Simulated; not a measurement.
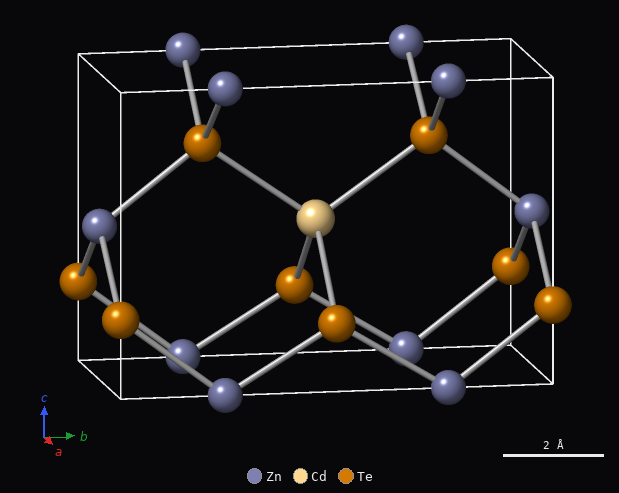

We look at a ball-and-stick model of the crystal slightly off an axis. The frame is the simulation cell; atoms at its boundary are shown with their periodic copies.

Input
```yaml
crystal:
  lattice:
    - [4.4380677585, 0.0, 0.0]
    - [0.0, 8.8985011012, 0.0]
    - [0.0, 0.0, 6.2937749164]
  atoms:
    - { symbol: Zn, position: [0.0, 0.7581910064, 0.0003031924] }
    - { symbol: Zn, position: [0.5, 0.0, 0.5008886546] }
    - { symbol: Zn, position: [0.0, 0.2418089936, 0.0003031924] }
    - { symbol: Cd, position: [0.5, 0.5, 0.5008026879] }
    - { symbol: Te, position: [0.5, 0.761980997, 0.7594778802] }
    - { symbol: Te, position: [0.0, 0.0, 0.2575672902] }
    - { symbol: Te, position: [0.5, 0.238019003, 0.7594778802] }
    - { symbol: Te, position: [0.0, 0.5, 0.2211792222] }
basis:
  ecutwfc: 420
kpoints:
  mp_grid: { grid: [6, 4, 6] }
  band_path:
    path:
      - [[0.0, 0.0, 0.0], [0.5, 0.0, 0.0], [0.5, 0.5, 0.0], [0.0, 0.5, 0.0], [0.0, 0.0, 0.0], [0.0, 0.0, 0.5], [0.5, 0.0, 0.5], [0.5, 0.5, 0.5], [0.0, 0.5, 0.5], [0.0, 0.0, 0.5]]
      - [[0.5, 0.0, 0.0], [0.5, 0.0, 0.5]]
      - [[0.0, 0.5, 0.0], [0.0, 0.5, 0.5]]
      - [[0.5, 0.5, 0.0], [0.5, 0.5, 0.5]]
    npoints: 14
hamiltonian:
  xc: pbe
scf:
  occupations: { method: gaussian, width: 0.02 }
  n_extra_bands: 20
output:
  forces: true
  stress: true
  eigenvalues: true
  populations: true
  dos: { projected: true, de: 0.02, nscf_kmesh: { grid: [9, 6, 9] } }
  bader: true
  write_density: true
  write_potential: true
  elf: true
  volumetric_format: npy
```
Run as:
```sh
dft run input.yaml --threads 1 --pin off --max-ram 2560MiB --backend cpu --events-out ev --progress --plain --runs-dir out
```

Electronic-structure method: DFT PBE, scalar-relativistic, plane waves, PAW. Parameters: a plane-wave cutoff of 420 eV, k-points on a 6×4×6 grid, Gaussian smearing of 0.02 eV, no spin polarisation.

> What is the band gap, if any?

A semiconductor at this level, with a gap of 0.87 eV, direct.

> Which way would the volume go on relaxing?

The computed pressure is 0.0 GPa, close to zero.

The structure was taken from a structure type filled with these elements by a generator (whether the compound takes this form wasn't checked). Earlier steps of the study, as a rule a relaxation of our own, may have changed the cell and positions, so they can lie some per cent off the listed ones. A calculation with the program used it as input.

Timing: the PBE single point behind this (8 atoms in its input) took 5.1 min on one thread of Intel Xeon 6975P-C (Granite Rapids), with a peak memory of 1.9 GiB. The host was shared, so the time is rough. The program was a development build.
